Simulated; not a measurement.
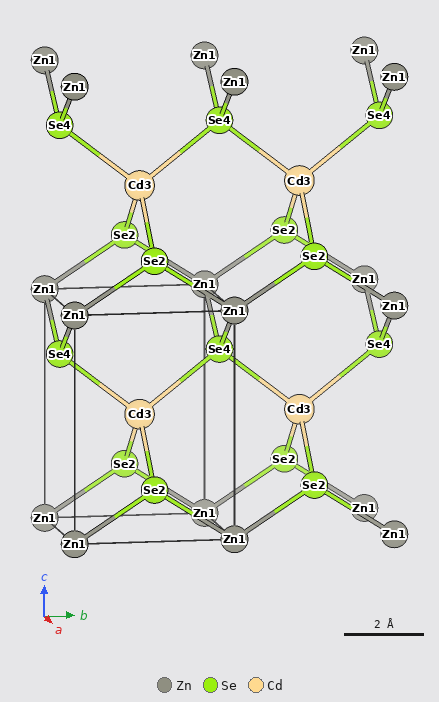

Fig. 1: The input geometry (ball-and-stick view of the cell of the calculation, repeated 1 × 2 × 2, seen slightly off an axis; atoms are numbered from 1 in the order of the input). Near neighbours in the crystal (not all of them lie inside the picture): Zn has 4 Se at 2.47 Å; Se has 2 Cd at 2.63 Å and 2 Zn at 2.47 Å; Cd has 4 Se at 2.63 Å.

**Band-structure calculation of ZnCdSe$_{2}$ (part 1 of 2)**

System: ZnCdSe$_{2}$ (P-4m2, 4 atoms in the cell).
Method: DFT, r2SCAN, plane waves, PAW, no spin polarisation.

The structure was built on a prototype by a generator; it need not be a known phase. The geometry comes from this level: r2SCAN (a point of a series of strains). It belongs to a series of runs on one base structure; here: uniaxial_z strain -0.6%. Figures and captions count atoms from 1; the log counts them from 0 in places.

## The program's output
```
scf.n_extra_bands = 5 over 32 filled bands (N_el = 64.0): the run solves 37 bands
Engine: dft, aarch64-unknown-linux-gnu
Pseudopotentials: kind: paw
Pseudopotential: Zn, paw, valence charge 12, recommended cutoff 500 eV (meta_gga), Zn.paw
Pseudopotential: Se, paw, valence charge 16, recommended cutoff 500 eV (meta_gga), Se.paw
Pseudopotential: Cd, paw, valence charge 20, recommended cutoff 500 eV (meta_gga), Cd.paw
Functional definition: r2SCAN
  parameter k0 = 0.174
  parameter k1 = 0.065
  parameter a1 = 4.9479
  exchange = r2scan_x(k0 = k0, k1 = k1, a1 = a1)
  correlation = r2scan_c
Crystal: 4 atoms, lattice volume = 101.960 Å³
Basis set: ecut = 500 eV, 2565 PW (Γ), exchange–correlation on 128×128×180 points (64 copies of the dense FFT grid, shifted against one another)
Bands: 37, of which v1, the nominal top of the filled ones, is band 32 counted from 1 (31 counted from 0)
Symmetry: 8 space group operations
Space group: P-4m2 (ITA 115), of the structure as read, at distance tolerance 4.7e-5 Å
k-points: 30 of 144 (time reversal used)
Non-local potential: Zn, projectors of the file, l = 0: 2, l = 1: 2, l = 2: 3, l = 3: 1
Non-local potential: Se, projectors of the file, l = 0: 2, l = 1: 2, l = 2: 3, l = 3: 1
Non-local potential: Cd, projectors of the file, l = 0: 3, l = 1: 2, l = 2: 2, l = 3: 1
PAW form: soft (Blöchl's): semilocal exchange-correlation on the pseudo side does not see the compensation charge
PAW frozen core: Zn, regenerated for the run's functional (the file was generated under x = pbe(κ = 0.804, μ = 0.2195149727645171), c = pbe(β = 0.06672455060314922))
PAW frozen core: Se, regenerated for the run's functional (the file was generated under x = pbe(κ = 0.804, μ = 0.2195149727645171), c = pbe(β = 0.06672455060314922))
PAW frozen core: Cd, regenerated for the run's functional (the file was generated under x = pbe(κ = 0.804, μ = 0.2195149727645171), c = pbe(β = 0.06672455060314922))
PAW one-centre angular grid: Zn, 590 points (default); XC on 261 of its mesh's 2673 points in the sphere
PAW one-centre angular grid: Se, 590 points (default); XC on 160 Gauss nodes
PAW one-centre angular grid: Cd, 590 points (default); XC on 160 Gauss nodes
Initial density: superposition of atomic densities (neutral atoms: chi_scale 0, normalization atom), corrected by the library's trained network
Initial wavefunctions: pseudopotential atomic-orbital guess
Functional: x = r2scan, c = r2scan; τ floored in thin density (d = 2e-4 eV/Å³)
SCF iter   1: F=—  HF=-22553.266608 eV  |F-HF|=—  |Δ(HF+E_count)|=         —  Δρ=1.04e-2  dr2=5.46e-2  dr2_τ=2.06e-2  ethr=1.77e-3  ⟨swp⟩=5.0  Hψ=3533  notcnv=0  defer=78
preconditioner: auto → Resta (q_TF=auto, 2.525 Å⁻¹)  ε∞=4.6  [insulator: Δε(μ)=1.331 eV  Ē_g=11.611 eV  n_scr=28 (ndim 8)  ℏωp=22.1 eV  f_vac=0.164  ε∞_Penn≈4.6]
SCF iter   2: F=—  HF=-22553.271690 eV  |F-HF|=—  |Δ(HF+E_count)|=   5.08e-3  Δρ=2.58e-3  dr2=4.77e-3  dr2_τ=6.76e-4  ethr=8.52e-5  ⟨swp⟩=2.2  Hψ=1944  notcnv=0  defer=87
SCF iter   3: F=—  HF=-22553.271086 eV  |F-HF|=—  |Δ(HF+E_count)|=   6.04e-4  Δρ=2.52e-3  dr2=3.49e-3  dr2_τ=1.65e-4  ethr=7.45e-6  ⟨swp⟩=2.1  Hψ=1747  notcnv=0  defer=89
SCF iter   4: F=—  HF=-22553.271222 eV  |F-HF|=—  |Δ(HF+E_count)|=   1.36e-4  Δρ=3.65e-4  dr2=1.57e-4  dr2_τ=5.40e-6  ethr=5.45e-6  ⟨swp⟩=2.0  Hψ=1471  notcnv=0  defer=89
SCF iter   5: F=—  HF=-22553.271283 eV  |F-HF|=—  |Δ(HF+E_count)|=   6.03e-5  Δρ=1.77e-4  dr2=3.24e-5  dr2_τ=8.93e-7  ethr=2.45e-7  ⟨swp⟩=2.1  Hψ=1816  notcnv=0  defer=78
SCF iter   6: F=—  HF=-22553.271301 eV  |F-HF|=—  |Δ(HF+E_count)|=   1.84e-5  Δρ=4.49e-5  dr2=3.10e-6  dr2_τ=1.16e-7  ethr=5.07e-8  ⟨swp⟩=2.6  Hψ=1836  notcnv=0  defer=30
SCF iter   7: F=—  HF=-22553.271302 eV  |F-HF|=—  |Δ(HF+E_count)|=   5.99e-7  Δρ=2.02e-5  dr2=3.59e-7  dr2_τ=1.15e-8  ethr=4.84e-9  ⟨swp⟩=2.1  Hψ=1693  notcnv=0  defer=30
SCF iter   8: F=-22553.271302 eV  HF=-22553.271302 eV  |F-HF|=1.18e-9  |Δ(HF+E_count)|=   2.00e-7  Δρ=8.31e-6  dr2=7.12e-8  dr2_τ=9.98e-10  ethr=1.56e-10  ⟨swp⟩=12.9  Hψ=8590  notcnv=0
SCF 1 converged in 8 iterations: F = -22553.271302 eV  dr2 = 7.12e-8
  greatest PAW one-centre occupation: 1.001 electrons in one spin orbital (limit 2), on the Cd atom at site 2 (counted from 0), in its partial waves of l = 1
NSCF: frozen V_eff on 6 k-points
SCF converged after 8 iterations
Free energy (F): -22553.271302 eV
Harris-Foulkes:  -22553.271302 eV  (|F-HF|=1.18e-9)
Internal energy: -22553.271302 eV  (E = F + TS)
E sigma→0 (E₀):  -22553.271302 eV
Fermi energy:    6.868857 eV
--- Per-component energies (eV) ---
  E_band       = -1328.875704
  E_kinetic    = 873.914181
  E_local      = -10776.631278  (includes V_loc(G=0)·N_el)
  E_nonlocal   = -537.530930
  E_hartree    = 5075.422506
  E_xc         = -488.835251
  E_vxc        = -510.900294  (∫ρ·V_xc dr)
  E_paw        = -9807.092787  (= ΣΔE_a)
  E_vpaw       = -559.179096  (= ΣTr[D̂ρ^β])
  E_aug_tail   = -0.000465  (compensation charges beyond the density's cutoff)
  E_vtau       = 30.587812  (kinetic-family band-sum trace: ∫τ·v_τ [+ j·A + Jᵃ·Aᵃ] dr)
  E_ewald      = -6888.240347
  E_core_change = -4.276930  (= ΣΔE_core)
  E_smearing   = -0.000000  (= −TS)
  E_closure    = -0.000000  (closes the sum)
  Σ components = -22553.271302   (vs F -22553.271302, Δ=0.00e0)
--- Forces (eV/Å), atoms counted from 1 ---
  atom   1  Zn    -0.00000000     0.00000000     0.00000000
  atom   2  Se     0.00000000     0.00000000     0.00227387
  atom   3  Cd    -0.00000000     0.00000000     0.00000000
  atom   4  Se     0.00000000     0.00000000    -0.00227387
  max |Σ_I F_I| component: 2.43e-17 eV/Å
--- Stress (GPa, compression-positive) ---
        0.284608       0.000000      -0.000000
        0.000000       0.284608       0.000000
       -0.000000       0.000000       0.485093
  P = ⅓ Tr σ = 0.3514 GPa (3.514 kbar)
--- Band table (eV; the first three rows and the last of 30) ---
  k-point 0: bands = ["-97.6031", "-57.7696", "-57.7696", "-57.7487", "-40.6140", "-40.6140", "-40.6121", "-40.6121", "-40.6010", "-40.6010", "-40.5994", "-40.5992", "-40.5962", "-40.5962", "-6.4833", "-5.6710", "-1.2592", "-1.2592", "-1.1172", "-1.0935", "-0.9711", "0.3381", "0.3381", "0.4397", "0.5712", "0.6161", "2.4164", "4.7642", "4.7642", "6.7333", "6.8689", "6.8689", "8.1984", "10.3630", "10.8306", "13.2882", "13.2916"]
  k-point 1: bands = ["-97.6031", "-57.7696", "-57.7696", "-57.7487", "-40.6140", "-40.6140", "-40.6121", "-40.6121", "-40.6010", "-40.6010", "-40.5994", "-40.5993", "-40.5962", "-40.5962", "-6.3938", "-5.7738", "-1.2603", "-1.2603", "-1.1921", "-1.0771", "-0.9709", "0.3271", "0.3271", "0.3919", "0.5236", "0.6158", "2.9527", "4.9925", "4.9925", "5.5948", "6.5129", "6.5129", "9.4532", "10.5922", "10.9925", "12.5714", "13.8655"]
  k-point 2: bands = ["-97.6031", "-57.7696", "-57.7696", "-57.7487", "-40.6140", "-40.6140", "-40.6121", "-40.6121", "-40.6010", "-40.6010", "-40.5994", "-40.5993", "-40.5962", "-40.5962", "-6.2553", "-5.9257", "-1.2614", "-1.2614", "-1.2522", "-1.0725", "-0.9707", "0.3163", "0.3163", "0.3405", "0.5074", "0.6156", "4.1431", "4.1484", "5.3999", "5.3999", "5.9896", "5.9896", "10.6197", "10.9594", "11.4125", "11.4575", "14.7345"]
  k-point 29: bands = ["-97.6031", "-57.7699", "-57.7699", "-57.7487", "-40.6142", "-40.6139", "-40.6119", "-40.6119", "-40.6012", "-40.6010", "-40.5994", "-40.5994", "-40.5960", "-40.5960", "-5.6962", "-5.6962", "-1.1422", "-1.0795", "-1.0025", "-0.8988", "-0.8988", "0.4280", "0.4593", "0.5725", "0.7028", "0.7028", "2.0181", "3.0884", "4.2280", "4.4136", "4.4209", "4.4209", "12.4022", "12.5107", "12.5107", "12.7931", "14.0404"]
```

## File bands.tsv
```
# k_distance	band_0	band_1	band_2	band_3	band_4	band_5	band_6	band_7	band_8	band_9	band_10	band_11	band_12	band_13	band_14	band_15	band_16	band_17	band_18	band_19	band_20	band_21	band_22	band_23	band_24	band_25	band_26	band_27	band_28	band_29	band_30	band_31	band_32	band_33	band_34	band_35	band_36
# fermi_ev = 6.868857
# lock_threshold_ev = 1e-6
# [0, 0, 0] at k_distance = 0.000000
# [0, 0.5, 0] at k_distance = 0.756900
# [0.5, 0.5, 0] at k_distance = 1.513801
# [0, 0, 0.5] at k_distance = 2.708606
# [0, 0.5, 0.5] at k_distance = 3.465507
# [0.5, 0.5, 0.5] at k_distance = 4.222407
# levels_relative_to = fermi_ev
# free_energy_ev = -22553.271302
# largest_residual_norms_ev = 1.251e-3 8.579e-4 1.675e-3 1.427e-3 5.138e-4 5.542e-4 3.517e-4 5.831e-4 2.781e-4 2.530e-4 3.998e-4 3.517e-4 3.792e-4 4.421e-4 5.335e-4 3.051e-4 1.428e-4 1.454e-4 2.184e-4 2.184e-4 1.957e-4 2.429e-4 6.610e-4 2.162e-4 2.469e-4 3.001e-4 8.162e-4 1.108e-3 1.509e-3 2.027e-3 1.301e-3 1.207e-3 8.604e-4 1.138e-3 1.106e-3 1.111e-3 3.813e-3
0.000000	-104.471929	-64.638490	-64.638490	-64.617589	-47.482872	-47.482872	-47.481002	-47.480954	-47.469868	-47.469868	-47.468275	-47.468099	-47.465084	-47.465015	-13.352183	-12.539857	-8.128054	-8.128054	-7.986090	-7.962350	-7.839946	-6.530775	-6.530775	-6.429169	-6.297670	-6.252766	-4.452434	-2.104675	-2.104675	-0.135579	0.000000	0.000000	1.329585	3.494129	3.961747	6.419301	6.422710
0.756900	-104.471948	-64.638786	-64.638481	-64.617572	-47.482949	-47.482874	-47.480943	-47.480789	-47.469940	-47.469879	-47.468222	-47.468208	-47.465025	-47.464898	-12.803463	-12.721459	-8.104871	-8.077349	-7.907139	-7.901711	-7.789197	-6.527566	-6.478392	-6.317268	-6.304595	-6.279103	-4.145427	-3.623276	-2.530792	-2.122370	-1.118655	-0.649073	4.063505	4.660985	6.159857	6.183817	7.119568
1.513801	-104.471938	-64.638773	-64.638773	-64.617549	-47.483171	-47.482730	-47.480754	-47.480754	-47.470165	-47.469714	-47.468255	-47.468255	-47.464872	-47.464872	-12.563953	-12.563953	-8.036119	-7.941980	-7.898475	-7.786854	-7.786854	-6.446150	-6.431238	-6.295774	-6.213858	-6.213858	-4.874130	-4.045545	-2.170983	-2.045097	-2.045097	-1.908801	3.381562	3.381562	3.726088	4.272978	10.163587
2.708606	-104.471948	-64.638494	-64.638494	-64.617592	-47.482873	-47.482873	-47.480982	-47.480974	-47.469868	-47.469868	-47.468248	-47.468126	-47.465085	-47.465015	-13.124121	-12.794527	-8.130296	-8.130296	-8.121074	-7.941326	-7.839513	-6.552576	-6.552576	-6.528336	-6.361438	-6.253273	-2.725802	-2.720492	-1.468936	-1.468936	-0.879266	-0.879266	3.750891	4.090532	4.543671	4.588609	7.865622
3.465507	-104.471933	-64.638782	-64.638477	-64.617570	-47.482949	-47.482875	-47.480942	-47.480789	-47.469939	-47.469875	-47.468221	-47.468212	-47.465025	-47.464897	-12.800794	-12.707789	-8.112350	-8.047945	-7.909561	-7.809314	-7.797588	-6.523042	-6.397515	-6.296674	-6.277486	-6.230223	-4.981866	-4.675215	-1.106808	-0.861101	-0.808938	-0.596207	2.765899	2.965419	6.463277	6.866084	6.993423
4.222407	-104.471912	-64.638767	-64.638767	-64.617547	-47.483098	-47.482803	-47.480754	-47.480754	-47.470010	-47.469868	-47.468253	-47.468253	-47.464873	-47.464873	-12.565051	-12.565051	-8.011089	-7.948332	-7.871372	-7.767613	-7.767613	-6.440844	-6.409533	-6.296385	-6.166044	-6.166044	-4.850776	-3.780429	-2.640903	-2.455247	-2.447977	-2.447977	5.533381	5.641819	5.641819	5.924200	7.171592
```

The r2SCAN single point behind this (4 atoms in its input) took 9.3 s (wall time) on 4 threads of Arm Neoverse V1. The command was `dft run input.yaml --threads 4 --pin off --max-ram 3686MiB --backend cpu --events-out ev --progress --plain --runs-dir out`. The host was shared, so the time is rough. The program was a development build.
